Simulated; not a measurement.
# Run report: PbS, band-structure calculation

System: PbS (slab, 8 atoms in the cell).
Method: DFT PBE, scalar-relativistic, plane waves, PAW, no spin polarisation.

It belongs to a series of runs on one base structure; here: bands of the relaxed slab.

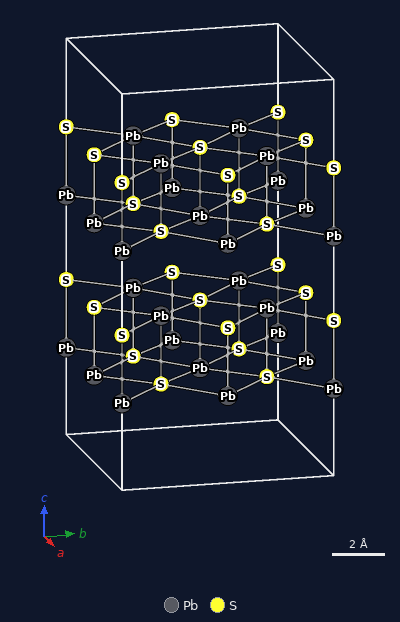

*The input geometry (ball-and-stick view of the 2 × 2 repeat of the cell, with the vacuum cut short, seen slightly off an axis).*

Near neighbours in the crystal (not all of them lie inside the picture): Pb has 5 S at 2.74 to 3.01 Å; S has 5 Pb at 2.74 to 3.01 Å.

Key numbers

```tsv
quantity	value
outcome	converged
electrons treated	80
free energy	−51237.9644 eV
vacuum level above the Fermi level, top face	3.81 eV
vacuum level above the Fermi level, bottom face	3.81 eV
Fermi energy	2.128 eV
gap on the k-point mesh	1.60 eV
gap on the band path	1.38 eV
vacuum level above the Fermi level (upper face)	3.81 eV
largest force (length of the vector)	0.004 eV/Å
hardware	2 threads of Intel Xeon (Granite Rapids), 96 GiB of memory available, shared host
wall time	40 s (CPU time 79 s)
peak memory	1.1 GiB
```

Warnings of the run: the exchange-correlation potential is rough where the density is thin. Spin–orbit coupling is left out, which matters for Pb.

Input file
```yaml
crystal:
  lattice:
    - [4.2490215878, 0.0, 0.0]
    - [0.0, 4.2490215878, 0.0]
    - [0.0, 0.0, 24.0135359345]
  atoms:
    - { symbol: Pb, position: [0.0, 0.0, 0.3137823011] }
    - { symbol: S, position: [0.5, 0.5, 0.316410751] }
    - { symbol: Pb, position: [0.5, 0.5, 0.4310250292] }
    - { symbol: S, position: [0.0, 0.0, 0.4278521556] }
    - { symbol: Pb, position: [0.0, 0.0, 0.5689645629] }
    - { symbol: S, position: [0.5, 0.5, 0.5721553014] }
    - { symbol: Pb, position: [0.5, 0.5, 0.6862178657] }
    - { symbol: S, position: [0.0, 0.0, 0.683592033] }
basis:
  ecutwfc: 420
kpoints:
  mp_grid: { grid: [8, 8, 1] }
  band_path:
    path: [[0.5, 0, 0], [0, 0, 0], [0.5, 0.5, 0], [0.5, 0, 0]]
    npoints: 12
hamiltonian:
  xc: pbe
scf:
  occupations: { method: gaussian, width: 0.05 }
  n_extra_bands: 22
output:
  forces: true
  stress: true
  eigenvalues: true
  populations: true
  fatbands: true
  write_density: true
  write_potential: true
  elf: true
  volumetric_format: npy
efield:
  axis: 3
  dipole_correction: true
  ramp_width: 0.04
```

Run as:
```bash
dft run input.yaml --threads 2 --pin off --max-ram 4096MiB --backend cpu --events-out ev --progress --plain --runs-dir out
```

The program's output
```
scf.n_extra_bands = 22 over 40 filled bands (N_el = 80.0): the run solves 62 bands
Engine: dft, x86_64-unknown-linux-gnu
Pseudopotentials: kind: paw
Pseudopotential: Pb, paw, valence charge 14, recommended cutoff 420 eV (normal), Pb.paw
Pseudopotential: S, paw, valence charge 6, recommended cutoff 420 eV (normal), S.paw
Functional definition: PBE
  parameter kappa = 0.804
  parameter beta = 0.06672455060314922
  exchange = pbe_x(kappa = kappa, mu = beta*pi^2/3)
  correlation = pbe_c(beta = beta)
Crystal: 8 atoms, lattice volume = 433.545 Å³
Basis set: ecut = 420 eV, 8425 PW (Γ), exchange–correlation on 60×60×324 points (8 copies of the dense FFT grid, shifted against one another)
Bands: 62, of which v1, the nominal top of the filled ones, is band 40 counted from 1 (39 counted from 0)
Symmetry: 8 space group operations
Space group: P4mm (ITA 99), of the structure as read, at distance tolerance 7.6e-5 Å
k-points: 15 of 64
Non-local potential: Pb, projectors of the file, l = 0: 2, l = 1: 2, l = 2: 2, l = 3: 2
Non-local potential: S, projectors of the file, l = 0: 2, l = 1: 2, l = 2: 2
PAW form: soft (Blöchl's): semilocal exchange-correlation on the pseudo side does not see the compensation charge
PAW one-centre angular grid: Pb, 590 points (default); XC on 64 Gauss nodes
PAW one-centre angular grid: S, 110 points (default); XC on 64 Gauss nodes
Initial density: superposition of atomic densities (neutral atoms: chi_scale 0, normalization atom), corrected by the library's trained network
Initial wavefunctions: pseudopotential atomic-orbital guess
Functional: x = pbe(κ = 0.804, μ = 0.2195149727645171), c = pbe(β = 0.06672455060314922)
SCF iter   1: F=—  HF=-51237.967421 eV  |F-HF|=—  |Δ(HF+E_count)|=         —  Δρ=1.19e-3  dr2=2.64e-2  ethr=1.77e-3  p=-0.000 e·Å  D=-4.47e-5 V/Å  ΔV_dip=0.00 eV  dr2_dipole=2.23e-8  V_vac-E_F(+/−)=4.00/4.00 eV  ⟨swp⟩=7.9  Hψ=5008  notcnv=0  defer=96
efield: sawtooth ramp at fractional position 0.9800 (placed from the atoms, in the widest stretch of the axis that holds none; the zero of the levels goes with the place), width 0.0400; the density the first Hamiltonian is built on has a dipole p = -0.000 e·Å; the dipole correction subtracts the counter field D = -4.47e-5 V/Å, which shifts the + side's vacuum level by +0.00 eV against the − side's; the planar-averaged density in the ramp window peaks in size at 1.2e-5 e/Å³
preconditioner: auto → Resta (q_TF=auto, 2.059 Å⁻¹)  ε∞=2.0  [insulator: Δε(μ)=1.618 eV  Ē_g=15.920 eV  σ=0.050 eV  W_gap=1.00  n_scr=58 (ndim 8)  ℏωp=16.0 eV  f_vac=0.473  D(μ)=0.00/eV (n_scr^D=0)  ε∞_Penn≈2.0  vacuum switching on, ρ_ref=1.8e-2 e/Å³]
SCF iter   2: F=—  HF=-51237.965672 eV  |F-HF|=—  |Δ(HF+E_count)|=   1.75e-3  Δρ=7.88e-4  dr2=1.70e-2  ethr=3.31e-5  p=-0.000 e·Å  D=-8.13e-5 V/Å  ΔV_dip=0.00 eV  dr2_dipole=1.98e-8  V_vac-E_F(+/−)=3.97/3.97 eV  ⟨swp⟩=2.2  Hψ=1401  notcnv=0  defer=189
SCF iter   3: F=—  HF=-51237.964154 eV  |F-HF|=—  |Δ(HF+E_count)|=   1.52e-3  Δρ=4.18e-4  dr2=3.50e-3  ethr=2.12e-5  p=-0.000 e·Å  D=-5.92e-5 V/Å  ΔV_dip=0.00 eV  dr2_dipole=7.24e-9  V_vac-E_F(+/−)=3.86/3.86 eV  ⟨swp⟩=2.0  Hψ=841  notcnv=0  defer=189
SCF iter   4: F=—  HF=-51237.963905 eV  |F-HF|=—  |Δ(HF+E_count)|=   2.49e-4  Δρ=1.80e-4  dr2=4.52e-4  ethr=4.37e-6  p=-0.000 e·Å  D=-7.02e-5 V/Å  ΔV_dip=0.00 eV  dr2_dipole=3.13e-9  V_vac-E_F(+/−)=3.84/3.84 eV  ⟨swp⟩=2.0  Hψ=766  notcnv=0  defer=189
SCF iter   5: F=—  HF=-51237.963955 eV  |F-HF|=—  |Δ(HF+E_count)|=   5.01e-5  Δρ=4.89e-5  dr2=1.85e-5  ethr=5.65e-7  p=-0.000 e·Å  D=-4.45e-5 V/Å  ΔV_dip=0.00 eV  dr2_dipole=5.55e-8  V_vac-E_F(+/−)=3.81/3.81 eV  ⟨swp⟩=2.0  Hψ=887  notcnv=0  defer=189
SCF iter   6: F=—  HF=-51237.964375 eV  |F-HF|=—  |Δ(HF+E_count)|=   4.20e-4  Δρ=1.52e-5  dr2=2.14e-6  ethr=2.31e-8  p=-0.000 e·Å  D=-1.47e-4 V/Å  ΔV_dip=0.00 eV  dr2_dipole=8.50e-7  V_vac-E_F(+/−)=3.81/3.81 eV  ⟨swp⟩=2.4  Hψ=1408  notcnv=0  defer=207
SCF iter   7: F=—  HF=-51237.964377 eV  |F-HF|=—  |Δ(HF+E_count)|=   1.70e-6  Δρ=1.15e-5  dr2=5.86e-6  ethr=2.68e-9  p=0.000 e·Å  D=1.23e-4 V/Å  ΔV_dip=-0.00 eV  dr2_dipole=4.42e-6  V_vac-E_F(+/−)=3.81/3.81 eV  ⟨swp⟩=2.5  Hψ=1280  notcnv=0  defer=207  recentre
SCF iter   8: F=—  HF=-51237.964376 eV  |F-HF|=—  |Δ(HF+E_count)|=   9.72e-7  Δρ=3.98e-6  dr2=1.71e-7  ethr=2.68e-9  p=-0.000 e·Å  D=-8.96e-5 V/Å  ΔV_dip=0.00 eV  dr2_dipole=6.94e-8  V_vac-E_F(+/−)=3.81/3.81 eV  ⟨swp⟩=2.1  Hψ=874  notcnv=0  defer=207
SCF iter   9: F=-51237.964376 eV  HF=-51237.964376 eV  |F-HF|=4.23e-9  |Δ(HF+E_count)|=   7.61e-8  Δρ=1.00e-6  dr2=6.98e-9  ethr=1.25e-10  p=-0.000 e·Å  D=-6.82e-5 V/Å  ΔV_dip=0.00 eV  dr2_dipole=1.15e-9  V_vac-E_F(+/−)=3.81/3.81 eV  ⟨swp⟩=19.3  Hψ=8340  notcnv=0
SCF 1 converged in 9 iterations: F = -51237.964376 eV  dr2 = 6.98e-9
  greatest PAW one-centre occupation: 0.982 electrons in one spin orbital (limit 2), on the Pb atom at site 4 (counted from 0), in its partial waves of l = 2
```

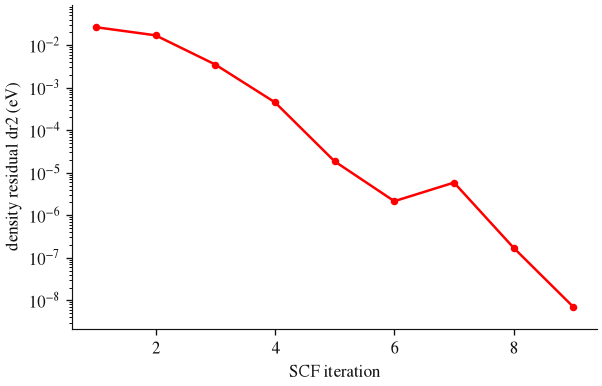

*Convergence of the self-consistent field: density residual dr2 against the SCF iteration.*

The residual comes down, with one marked jump up, by a factor of about 2.5, at step 7.

```
NSCF: frozen V_eff on 37 k-points
efield: sawtooth ramp at fractional position 0.9800 (kept from the solve that this one continues, or follows in the run), width 0.0400; the density the first Hamiltonian is built on has a dipole p = -0.000 e·Å; the dipole correction subtracts the counter field D = -6.82e-5 V/Å, which shifts the + side's vacuum level by +0.00 eV against the − side's; the planar-averaged density in the ramp window peaks in size at 1.7e-7 e/Å³
WARN: The output density's exchange-correlation potential varies sharply where the density is thin. Do not read a vacuum level from v_tot or v_xc, or from such a field of the output density. On a cell that repeats whose density bears no net charge and no dipole along the vacuum's axis use v_es (v_loc + v_h of the components); under efield.dipole_correction with no amplitude use v_es + v_field, which holds any external_charges[].barrier, or the levels of the report's work_function block, which leave it out; under a non-zero efield.amplitude the vacuum is tilted and has no level; on a cell that repeats and bears such a dipole with no correction it is tilted too, and efield.dipole_correction with no amplitude gives each side of its ramp a level where efield: is served; in a cell that repeats whose density bears a net charge (total_charge, or a fill off its count) it is curved and has none; of a slab under crystal.periodic whose density bears no net charge use v_es, which has a level on each side, short of where the two are joined; of another it falls or rises all the way out and has none; of a slab beside external_charges read slab_vacuum_level instead, which it has where they leave it neutral. The grid or the basis barely resolves most such structure, and the values can differ between equally converged runs; as a rule a tighter scf.convergence.dr2_threshold does not remove it. Where the density itself ripples (under the LDA too) a higher basis.ecutwfc lessens it. The files hold the spikes' plane waves up to the density's cutoff. Files: v_tot_of_output_density and the like, and their columns of v_z.tsv (output.write_potential); v_xc_of_output_density and the like, and their columns of v_comp_z.tsv (output.write_potential_components). Measured: with its Gaussian average of σ = 0.25 Å subtracted twice, the exchange-correlation potential is over 0.1 eV at 8 of the grid points where the equally averaged density (valence and model cores) is under 1e-3 e/Å³, and 0.141 eV at the most among them, at an averaged density of 5.8e-9 e/Å³. See output.write_potential in the manual, Limitations
SCF converged after 9 iterations
Free energy (F): -51237.964376 eV
Harris-Foulkes:  -51237.964376 eV  (|F-HF|=4.23e-9)
Internal energy: -51237.964376 eV  (E = F + TS)
E sigma→0 (E₀):  -51237.964376 eV
Fermi energy:    2.127866 eV
Dipole field:    D = -0.000037 V/Å  (p = -0.000089 e·Å, saw-weighted, corrected)
Work function:   Φ+ = 3.8079 eV   Φ− = 3.8070 eV
Levels:          The Fermi level and band energies are counted from a zero that moves with the ramp; work functions are not
--- Per-component energies (eV) ---
  E_band       = -734.409575
  E_kinetic    = 1571.427883
  E_local      = -38561.828044  (includes V_loc(G=0)·N_el)
  E_nonlocal   = 1514.026763
  E_hartree    = 18482.442173
  E_xc         = -1271.423343
  E_vxc        = -878.359642  (∫ρ·V_xc dr)
  E_paw        = -44015.347074  (= ΣΔE_a)
  E_vpaw       = -1344.560222  (= ΣTr[D̂ρ^β])
  E_aug_tail   = 0.000200  (compensation charges beyond the density's cutoff)
  E_efield     = 0.000000  (sawtooth field / dipole correction)
  E_vefield    = -0.000000  (∫n·V_field dr)
  E_ewald      = 11042.737065
  E_smearing   = -0.000000  (= −TS)
  E_closure    = 0.000000  (closes the sum)
  Σ components = -51237.964376   (vs F -51237.964376, Δ=0.00e0)
--- Forces (eV/Å), atoms counted from 1 ---
  atom   1  Pb     0.00000000     0.00000000    -0.00352378
  atom   2  S      0.00000000     0.00000000     0.00166879
  atom   3  Pb    -0.00000000     0.00000000    -0.00117155
  atom   4  S      0.00000000     0.00000000     0.00230067
  atom   5  Pb     0.00000000     0.00000000     0.00342771
  atom   6  S     -0.00000000     0.00000000    -0.00392543
  atom   7  Pb    -0.00000000     0.00000000     0.00445737
  atom   8  S      0.00000000     0.00000000    -0.00323039
  max |Σ_I F_I| component: 3.40e-6 eV/Å
--- Stress (GPa, compression-positive) ---
       -0.019650       0.000000       0.000000
        0.000000      -0.019650       0.000000
        0.000000       0.000000       0.003986
  P = ⅓ Tr σ = -0.0118 GPa (-0.118 kbar)
--- Band table (eV; the first three rows and the last of 15) ---
  k-point 0: bands = ["-15.0172", "-15.0082", "-14.9213", "-14.9197", "-14.8984", "-14.8984", "-14.8967", "-14.8967", "-14.8824", "-14.8808", "-14.8806", "-14.8786", "-14.8757", "-14.8628", "-14.8415", "-14.8371", "-14.8217", "-14.8217", "-14.8086", "-14.8086", "-11.3565", "-11.2048", "-10.0743", "-9.8841", "-5.6575", "-5.4988", "-4.5800", "-4.3004", "-2.3025", "-1.2423", "-1.2423", "-1.1625", "-1.0766", "-1.0766", "-0.2414", "-0.2414", "-0.1065", "-0.1065", "0.5293", "1.0292", "3.2900", "4.4052", "5.6721", "5.9985", "6.0547", "6.3377", "6.4780", "6.4969", "6.4969", "6.5610", "6.7601", "6.7601", "7.2852", "7.2852", "7.3326", "7.4363", "7.4363", "7.6011", "8.2899", "8.7248", "9.2797", "9.2797"]
  k-point 1: bands = ["-15.0095", "-15.0013", "-14.9169", "-14.9153", "-14.9000", "-14.8986", "-14.8984", "-14.8971", "-14.8864", "-14.8848", "-14.8793", "-14.8735", "-14.8724", "-14.8607", "-14.8441", "-14.8405", "-14.8236", "-14.8204", "-14.8117", "-14.8087", "-11.2733", "-11.1256", "-10.0434", "-9.8699", "-5.8526", "-5.7032", "-4.8381", "-4.5650", "-2.2147", "-1.1658", "-1.1199", "-0.9670", "-0.9569", "-0.8919", "-0.1439", "-0.0177", "0.0092", "0.1439", "0.4722", "1.0420", "3.2790", "4.4467", "5.2624", "5.7462", "5.7928", "5.9986", "5.9997", "6.0856", "6.1770", "6.3056", "6.5431", "6.6242", "6.7760", "6.9457", "7.3237", "7.3926", "7.5146", "8.1790", "8.6054", "8.7863", "9.2059", "9.3433"]
  k-point 2: bands = ["-14.9908", "-14.9848", "-14.9075", "-14.9060", "-14.9017", "-14.9001", "-14.9000", "-14.8983", "-14.8959", "-14.8942", "-14.8793", "-14.8713", "-14.8590", "-14.8500", "-14.8496", "-14.8476", "-14.8273", "-14.8192", "-14.8181", "-14.8095", "-11.0350", "-10.9006", "-9.9851", "-9.8646", "-6.2680", "-6.1164", "-5.4335", "-5.1687", "-1.9443", "-0.9299", "-0.7737", "-0.6208", "-0.5274", "-0.4506", "0.1058", "0.2004", "0.2512", "0.6662", "0.7096", "1.0302", "3.3142", "4.0298", "4.4036", "4.5685", "5.0270", "5.1142", "5.1318", "5.2273", "5.7307", "5.8784", "5.9257", "6.0429", "6.5738", "6.7335", "7.5484", "8.1569", "8.3215", "8.4469", "9.1400", "9.2615", "9.5181", "9.6013"]
  k-point 14: bands = ["-15.0018", "-15.0013", "-14.9917", "-14.9907", "-14.9136", "-14.9136", "-14.9113", "-14.9113", "-14.8877", "-14.8866", "-14.8574", "-14.8557", "-14.8311", "-14.8311", "-14.8288", "-14.8281", "-14.8170", "-14.8164", "-14.8130", "-14.8130", "-9.9477", "-9.9470", "-9.7153", "-9.7135", "-5.6847", "-5.6841", "-5.4199", "-5.4197", "-2.8858", "-2.8858", "-2.6713", "-2.6713", "-1.6241", "-1.6241", "-1.3767", "-1.3767", "-0.6523", "-0.6521", "0.3071", "0.3079", "4.7916", "4.7928", "5.9764", "5.9764", "6.2492", "6.2496", "6.6681", "6.6681", "6.7900", "6.7900", "7.2403", "7.2403", "7.4252", "7.4252", "8.0902", "8.0902", "9.5356", "9.5356", "9.5438", "9.5450", "9.9733", "9.9745"]
--- Löwdin populations: 8 sites ---
  site symbol       q [e]
     0     Pb     13.4344
     1      S      6.5017
     2     Pb     13.4691
     3      S      6.4695
     4     Pb     13.4691
     5      S      6.4695
     6     Pb     13.4344
     7      S      6.5017
  spilling = 0.003131 (of n_electrons = 80.000000)
```

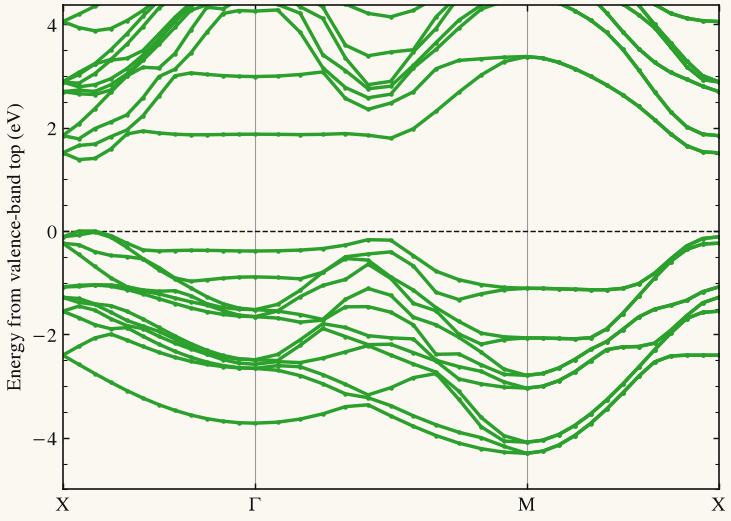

*Band structure along X–Γ–M–X, with energies from the valence-band top.*

There is a gap of 1.38 eV on this path, direct, at between X and Γ.

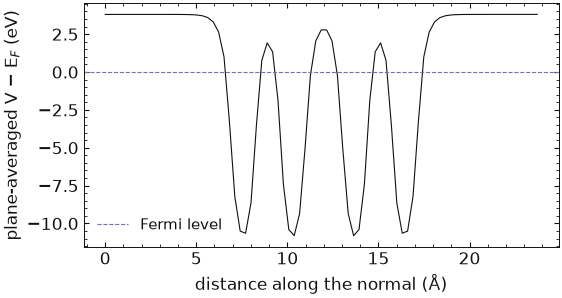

*Plane average of the electrostatic potential energy of an electron across the cell, from the Fermi level.*

The vacuum level lies 3.81 eV above the Fermi level.

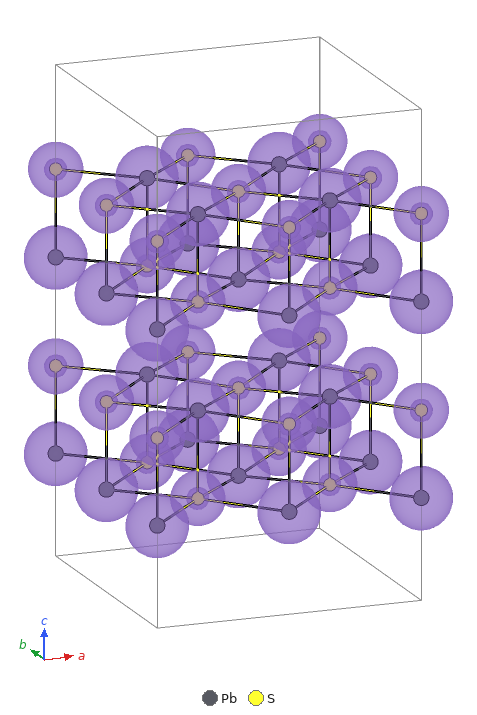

*Isosurface of the valence pseudo-density at 0.8 e/Å³ (purple), seen slightly off an axis. Sticks mark near contacts.*

At this value the density breaks into separate islands; it holds about 55 % of the electrons treated as valence (semicore included). It is pinched off along the Pb–S (2.74 Å) and Pb–S (3.01 Å) contacts. On the grid the lowest density along these lines, outside the cores, is 0.34 e/Å³ (Pb–S, 2.74 Å) and 0.21 e/Å³ (Pb–S, 3.01 Å). The fields are those of the smooth PAW valence density.

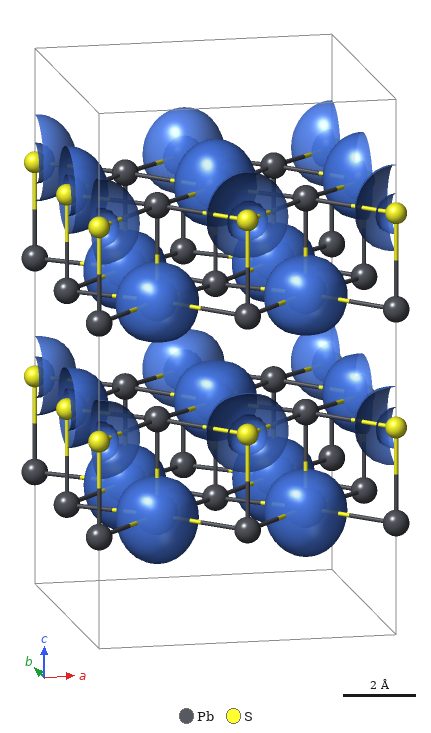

*Isosurface of the electron localisation function at 0.75 (blue), seen slightly off an axis. Core shells and regions of very low density are left out. Sticks mark near contacts.*

Counts are for one cell; the picture repeats the cell along the surface. Along the contacts the grid gives the following. Pb–S (2.74 Å): the ELF peaks at about 0.85 in the valence shell of S, 0.9 Å from its nucleus, and drops to about 0.25 between the two atoms. Pb–S (3.01 Å): the ELF peaks at about 0.85 in the valence shell of S, 0.8 Å from its nucleus, and drops to about 0.20 between the two atoms.
